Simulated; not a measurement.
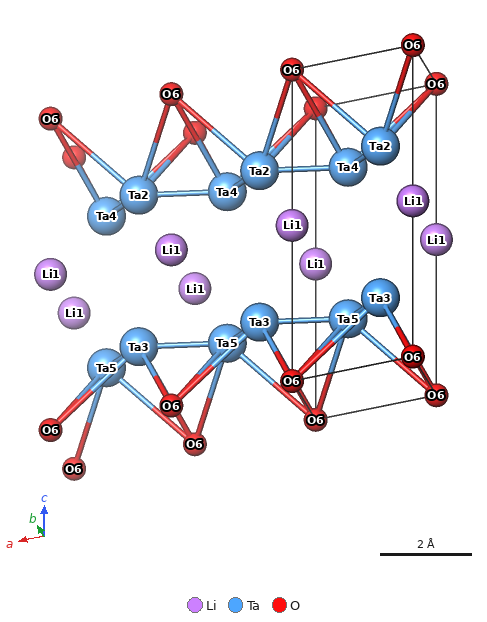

The structure as given in the input (ball-and-stick view of the cell of the calculation, repeated 3 × 1 × 1, seen at an oblique angle; atoms are numbered from 1 in the order of the input). An atom can appear more than once, as a periodic image.

**Two runs on LiTa4O**

System: LiTa4O (P6/mmm, 6 atoms in the cell).
Method of the first run: DFT PBE, scalar-relativistic, plane waves, PAW, no spin polarisation.

The structure was made by a generator, so it may or may not be a known phase. Text and figures count atoms from 1; the logs count them from 0 in places.

**Input file, the first run**
```yaml
crystal:
  lattice:
    - [3.42641662, 0.0, 0.0]
    - [-1.71320831, 2.96736384, 0.0]
    - [0.0, 0.0, 7.12283682]
  atoms:
    - { symbol: Li, position: [0.0, 0.0, 0.5] }
    - { symbol: Ta, position: [0.33333333, 0.66666667, 0.74326992] }
    - { symbol: Ta, position: [0.33333333, 0.66666667, 0.25673008] }
    - { symbol: Ta, position: [0.66666667, 0.33333333, 0.74326992] }
    - { symbol: Ta, position: [0.66666667, 0.33333333, 0.25673008] }
    - { symbol: O, position: [0.0, 0.0, 0.0] }
basis:
  ecutwfc: 420
kpoints:
  mp_grid: { grid: [6, 6, 4] }
hamiltonian:
  xc: pbe
scf:
  occupations: { method: gaussian, width: 0.1 }
  lower_state_search: "off"
output:
  forces: true
  stress: true
  eigenvalues: true
```

Launched with:
```bash
dft run input.yaml --threads 1 --pin off --max-ram 2560MiB --backend cpu --events-out ev --progress --plain --runs-dir out
```

Hardware: 1 thread of Arm Neoverse V2, 64 GiB of memory available, shared host.

**Output, shortened to warnings, some set-up lines, iterations and results (the first run)**
```
Basis set: ecut = 420 eV, 1427 PW (Γ), exchange–correlation on 48×48×96 points (8 copies of the dense FFT grid, shifted against one another)
Symmetry: 24 space group operations
k-points: 21 of 144
Initial density: superposition of atomic densities (neutral atoms: chi_scale 0, normalization atom), corrected by the library's trained network
[...]
SCF iter   1: F=—  HF=-40468.208230 eV  |F-HF|=—  |Δ(HF+E_count)|=         —  Δρ=3.40e-2  dr2=8.88e-1  ethr=1.77e-3  ⟨swp⟩=6.8  Hψ=3319  notcnv=0
SCF iter   2: F=—  HF=-40468.098860 eV  |F-HF|=—  |Δ(HF+E_count)|=   1.09e-1  Δρ=1.77e-2  dr2=2.63e-1  ethr=1.45e-3  ⟨swp⟩=1.9  Hψ=1003  notcnv=0  defer=14
SCF iter   3: F=—  HF=-40468.047561 eV  |F-HF|=—  |Δ(HF+E_count)|=   5.13e-2  Δρ=4.21e-3  dr2=2.16e-2  ethr=4.32e-4  ⟨swp⟩=2.0  Hψ=1054  notcnv=0  defer=17
SCF iter   4: F=—  HF=-40468.044116 eV  |F-HF|=—  |Δ(HF+E_count)|=   3.44e-3  Δρ=1.11e-3  dr2=2.56e-3  ethr=3.54e-5  ⟨swp⟩=1.9  Hψ=926  notcnv=0  defer=29
SCF iter   5: F=—  HF=-40468.043880 eV  |F-HF|=—  |Δ(HF+E_count)|=   2.36e-4  Δρ=2.68e-4  dr2=2.55e-4  ethr=4.20e-6  ⟨swp⟩=2.0  Hψ=914  notcnv=0  defer=30
SCF iter   6: F=—  HF=-40468.043838 eV  |F-HF|=—  |Δ(HF+E_count)|=   4.20e-5  Δρ=7.19e-5  dr2=4.84e-6  ethr=4.18e-7  ⟨swp⟩=2.0  Hψ=926  notcnv=0  defer=30
SCF iter   7: F=—  HF=-40468.043667 eV  |F-HF|=—  |Δ(HF+E_count)|=   1.71e-4  Δρ=1.64e-5  dr2=3.09e-7  ethr=7.93e-9  ⟨swp⟩=2.0  Hψ=1304  notcnv=0  defer=34
SCF iter   8: F=-40468.043667 eV  HF=-40468.043667 eV  |F-HF|=2.25e-8  |Δ(HF+E_count)|=   2.48e-8  Δρ=4.30e-6  dr2=3.14e-8  ethr=1.64e-10  ⟨swp⟩=10.0  Hψ=3083  notcnv=0
SCF 1 converged in 8 iterations: F = -40468.043667 eV  dr2 = 3.14e-8
SCF converged after 8 iterations
Free energy (F): -40468.043667 eV
Harris-Foulkes:  -40468.043667 eV  (|F-HF|=2.25e-8)
Internal energy: -40468.023896 eV  (E = F + TS)
E sigma→0 (E₀):  -40468.033781 eV
Entropy (-TS):   -0.019771 eV (-3.295 meV/atom)
Fermi energy:    20.451739 eV
--- Per-component energies (eV) ---
  E_band       = -330.062584
  E_kinetic    = 1769.802364
  E_local      = -3189.353513  (includes V_loc(G=0)·N_el)
  E_nonlocal   = 120.476322
  E_hartree    = 1228.738676
  E_xc         = -981.823082
  E_vxc        = -954.918579  (∫ρ·V_xc dr)
  E_paw        = -33793.753823  (= ΣΔE_a)
  E_vpaw       = -533.551947  (= ΣTr[D̂ρ^β])
  E_aug_tail   = 0.002984  (compensation charges beyond the density's cutoff)
  E_ewald      = -5622.113824
  E_smearing   = -0.019771  (= −TS)
  E_closure    = 0.000000  (closes the sum)
  Σ components = -40468.043667   (vs F -40468.043667, Δ=0.00e0)
--- Forces (eV/Å), atoms counted from 1 ---
  atom   1  Li     0.00000000     0.00000000     0.00000000
  atom   2  Ta    -0.00000000     0.00000000    -0.11771581
  atom   3  Ta    -0.00000000     0.00000000     0.11771581
  atom   4  Ta     0.00000000    -0.00000000    -0.11771581
  atom   5  Ta    -0.00000000    -0.00000000     0.11771581
  atom   6  O      0.00000000     0.00000000     0.00000000
  max |Σ_I F_I| component: 3.70e-16 eV/Å
--- Stress (GPa, compression-positive) ---
      238.767120       0.000000       0.000000
        0.000000     238.767120       0.000000
        0.000000       0.000000       8.531122
  P = ⅓ Tr σ = 162.0218 GPa (1620.218 kbar)
```

For the second run the input was changed thus:
```diff
-    - { symbol: Ta, position: [0.33333333, 0.66666667, 0.74326992] }
-    - { symbol: Ta, position: [0.33333333, 0.66666667, 0.25673008] }
-    - { symbol: Ta, position: [0.66666667, 0.33333333, 0.74326992] }
-    - { symbol: Ta, position: [0.66666667, 0.33333333, 0.25673008] }
+    - { symbol: Ta, position: [0.33333333, 0.66666667, 0.74326992], spin: 1.0 }
+    - { symbol: Ta, position: [0.33333333, 0.66666667, 0.25673008], spin: 1.0 }
+    - { symbol: Ta, position: [0.66666667, 0.33333333, 0.74326992], spin: 1.0 }
+    - { symbol: Ta, position: [0.66666667, 0.33333333, 0.25673008], spin: 1.0 }
+  populations: true
+magnetization:
+  spin_polarized: true
```

What does this change do to the results?

The energy is the same within 0.01 meV per atom. With spin allowed, the absolute moment of the cell comes to 0.00 μB. The SCF takes 16 iterations against 8. On the same kind of shared host the second run took about 3.9 times as long. The two runs start from different initial densities, which also moves the count.

**Output, shortened to warnings, some set-up lines, iterations and results (the second run)**
```
WARN: the starting moments were not kept: the SCF closed with an absolute magnetisation of 6.9e-6 μB, where they sum to 4 μB in size (4 sites). That is at most 0.1 of that sum. Measured as dr2_m measures the in/out step, that magnetisation stands 1.1e-11 eV from none, at or under the dr2_threshold of 1.0e-7 eV: it is no larger than a step whose dr2_m would equal this threshold. The system may …
Basis set: ecut = 420 eV, 1427 PW (Γ), exchange–correlation on 48×48×96 points (8 copies of the dense FFT grid, shifted against one another)
Symmetry: 24 space group operations
k-points: 21 of 144
Initial density: superposition of atomic densities (chi_scale 0.1, normalization cell, long waves 80 % of neutral atoms (reshape's long-wave potential 1.80 eV rms, cloud 1.94 Å wide))
[...]
SCF iter   1: F=—  HF=-40497.160312 eV  |F-HF|=—  |Δ(HF+E_count)|=         —  Δρ=1.99e-1 (↑1.73e-1 ↓1.99e-1)  dr2=2.50e2  dr2_m=1.45e0  M=0.142 μB ∫|m|=0.240 μB  β_m=0.30  …
SCF iter   2: F=—  HF=-40473.535607 eV  |F-HF|=—  |Δ(HF+E_count)|=    2.36e1  Δρ=6.22e-2 (↑4.40e-2 ↓6.22e-2)  dr2=2.39e1  dr2_m=6.09e-1  M=0.475 μB ∫|m|=0.481 μB  β_m=0.30  …
SCF iter   3: F=—  HF=-40471.620701 eV  |F-HF|=—  |Δ(HF+E_count)|=    1.91e0  Δρ=4.59e-2 (↑3.59e-2 ↓4.59e-2)  dr2=1.34e1  dr2_m=3.11e-1  M=0.391 μB ∫|m|=0.395 μB  β_m=0.30  …
SCF iter   4: F=—  HF=-40468.204645 eV  |F-HF|=—  |Δ(HF+E_count)|=    3.42e0  Δρ=3.07e-2 (↑3.07e-2 ↓2.84e-2)  dr2=2.19e0  dr2_m=1.57e-1  M=0.315 μB ∫|m|=0.322 μB  β_m=0.30  …
SCF iter   5: F=—  HF=-40468.190372 eV  |F-HF|=—  |Δ(HF+E_count)|=   1.43e-2  Δρ=1.62e-2 (↑1.62e-2 ↓1.49e-2)  dr2=9.87e-1  dr2_m=8.60e-2  M=0.253 μB ∫|m|=0.260 μB  β_m=0.30  …
[... 7 lines ...]
SCF iter  13: F=—  HF=-40468.043667 eV  |F-HF|=—  |Δ(HF+E_count)|=   1.78e-6  Δρ=1.57e-5 (↑1.57e-5 ↓1.03e-5)  dr2=4.49e-7  dr2_m=6.95e-8  M=-0.000 μB ∫|m|=0.000 μB  β_m=0.98  …
SCF iter  14: F=-40468.043667 eV  HF=-40468.043667 eV  |F-HF|=1.11e-8  |Δ(HF+E_count)|=   2.34e-9  Δρ=3.85e-6 (↑3.85e-6 ↓1.82e-6)  dr2=1.52e-8  dr2_m=4.05e-9  M=-0.000 μB …
SCF iter  15: F=-40468.043667 eV  HF=-40468.043667 eV  |F-HF|=3.42e-10  |Δ(HF+E_count)|=  4.80e-10  Δρ=1.04e-6 (↑1.04e-6 ↓4.61e-7)  dr2=5.68e-10  dr2_m=3.14e-10  M=-0.000 μB …
SCF iter  16: F=-40468.043667 eV  HF=-40468.043667 eV  |F-HF|=0.00e0  |Δ(HF+E_count)|=  1.75e-10  Δρ=1.79e-7 (↑1.31e-7 ↓1.79e-7)  dr2=1.76e-11  dr2_m=1.29e-11  M=-0.000 μB …
SCF 1 converged in 16 iterations: F = -40468.043667 eV  dr2 = 1.76e-11
SCF converged after 16 iterations
Magnetization: -0.0000 μB (30.5000 up, 30.5000 down)
Absolute magnetization: 0.0000 μB (∫|ρ↑−ρ↓|, with the PAW one-centre terms)
Spin contamination: 0.0000 ħ² per cell (⟨S²⟩ above its minimum at these occupations)
Per-site moments (μB) at R_I (Å): [(-4.141124371884917e-8, 1.084799887095062), (-4.767260533776032e-7, 0.8160250555695167), (-4.767260533645096e-7, 0.8160250555695167), (-4.7672605342002155e-7, 0.8160250555695167), (-4.767260533878808e-7, 0.8160250555695167), (-2.166038360333434e-6, …
Free energy (F): -40468.043667 eV
Harris-Foulkes:  -40468.043667 eV  (|F-HF|=0.00e0)
Internal energy: -40468.023896 eV  (E = F + TS)
E sigma→0 (E₀):  -40468.033781 eV
Entropy (-TS):   -0.019771 eV (-3.295 meV/atom)
Fermi energy:    20.451714 eV
--- Per-component energies (eV) ---
  E_band       = -330.062750
  E_kinetic    = 1769.803003
  E_local      = -3189.356158  (includes V_loc(G=0)·N_el)
  E_nonlocal   = 120.476590
  E_hartree    = 1228.740719
  E_xc         = -981.823201
  E_vxc        = -954.918733  (∫ρ·V_xc dr)
  E_paw        = -33793.754009  (= ΣΔE_a)
  E_vpaw       = -533.552006  (= ΣTr[D̂ρ^β])
  E_aug_tail   = 0.002984  (compensation charges beyond the density's cutoff)
  E_ewald      = -5622.113824
  E_smearing   = -0.019771  (= −TS)
  E_closure    = -0.000000  (closes the sum)
  Σ components = -40468.043667   (vs F -40468.043667, Δ=0.00e0)
--- Forces (eV/Å), atoms counted from 1 ---
  atom   1  Li     0.00000000     0.00000000     0.00000000
  atom   2  Ta     0.00000000     0.00000000    -0.11759332
  atom   3  Ta     0.00000000     0.00000000     0.11759332
  atom   4  Ta    -0.00000000    -0.00000000    -0.11759332
  atom   5  Ta     0.00000000    -0.00000000     0.11759332
  atom   6  O      0.00000000     0.00000000     0.00000000
  max |Σ_I F_I| component: 1.48e-16 eV/Å
--- Stress (GPa, compression-positive) ---
      238.766560       0.000000       0.000000
        0.000000     238.766560       0.000000
        0.000000       0.000000       8.531869
  P = ⅓ Tr σ = 162.0217 GPa (1620.217 kbar)
--- Löwdin populations: 6 sites ---
  site symbol       q [e]    m [muB]
     0     Li      2.4588     0.0000
     1     Ta     12.8785    -0.0000
     2     Ta     12.8785    -0.0000
     3     Ta     12.8785    -0.0000
     4     Ta     12.8785    -0.0000
     5      O      6.7346    -0.0000
  spilling = 0.004795 (of n_electrons = 61.000000)
```

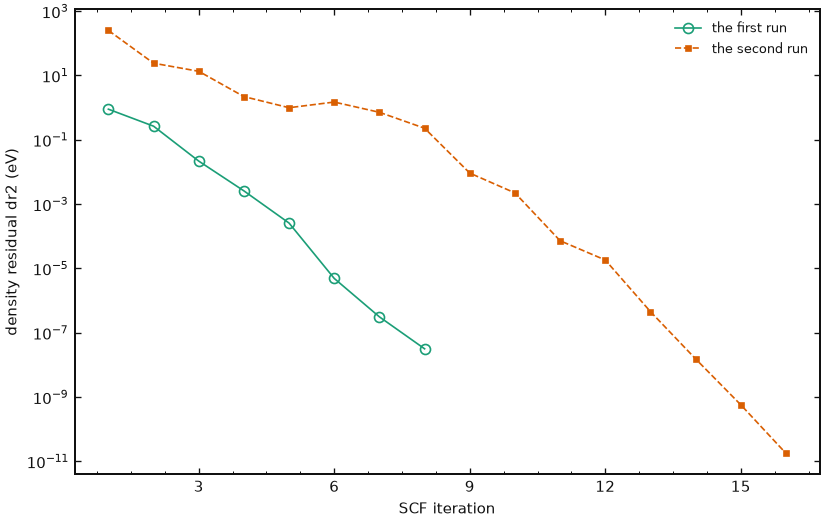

Convergence of the two runs: density residual dr2 against the SCF iteration. The first run takes 8 iterations in all, and the second run takes 16.

**The two runs side by side**

| quantity | the first run | the second run |
| --- | --- | --- |
| outcome | converged | converged |
| free energy per atom (eV) | −6744.6739 | −6744.6739 |
| energy per atom, smearing taken to zero (eV) | −6744.6723 | −6744.6723 |
| gap on the mesh (eV) | 0.00 | 0.00 |
| pressure (GPa) | 162.02 | 162.02 |
| largest force (eV/Å) | 0.118 | 0.118 |
| SCF iterations | 8 | 16 |
| irreducible k-points | 21 | 21 |
| plane waves at Γ | 1427 | 1427 |
| net moment of the cell (μB) | – | 0.00 |
| absolute moment of the cell (μB) | – | 0.00 |
| wall time (shared host) | 2.9 s | 11 s |

For both runs: Spin–orbit coupling is left out, which matters for Ta. For the first run: The cell holds an odd number of electrons but the run has no spin polarisation. For the second run: Warnings: starting moments were lost or changed.
